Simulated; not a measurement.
System: ZnSe, space group P6_3/mmc (No. 194), 4 atoms in the cell, relaxed with r2SCAN; a = 4.151 Å, c = 6.175 Å (hexagonal axes). Run without spin-orbit coupling: PBE, built-in PAW set, 12×12×4 k mesh, 420 eV cutoff, Fermi-Dirac smearing of 0.02 eV. Run with it: PBE, built-in PAW set, 12×12×4 k mesh, 420 eV cutoff, Fermi-Dirac smearing of 0.02 eV. Neither carries moments.

Without spin-orbit coupling the direct gap is 0.34 eV at Γ.

### What does spin-orbit coupling change near the gap?

The vertical gap goes from 0.34 to 0.30 eV at Γ. The smallest gap over all k points computed narrows from 0.34 eV (valence top at Γ, conduction bottom at Γ) to 0.30 eV.

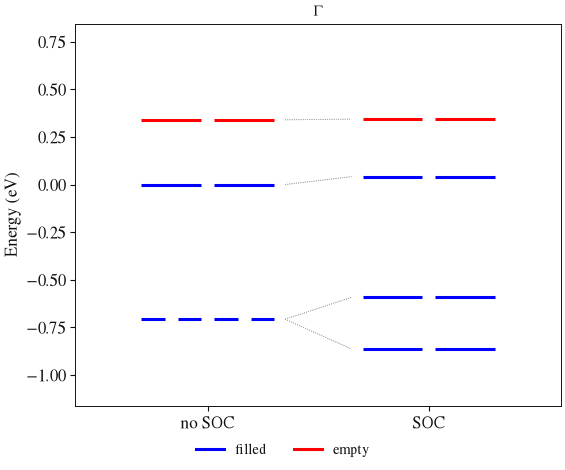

Levels at Γ, each bar one state with spin counted. Zero is the valence top without spin-orbit coupling, and the two sets are aligned on the mean of the six top valence states at Γ.

LDA, GGA and most meta-GGA functionals understate gaps. The usual form of ZnSe is zincblende.

Run times: of two timed runs behind this (inputs of 4 atoms), the shorter took 25 s of wall time and the longer 77 s, on 2 threads of Intel Xeon at 2.5 GHz (Skylake/Cascade Lake). Of these: PBE band structure, 25 s. The hosts were shared, and the program was a development build.
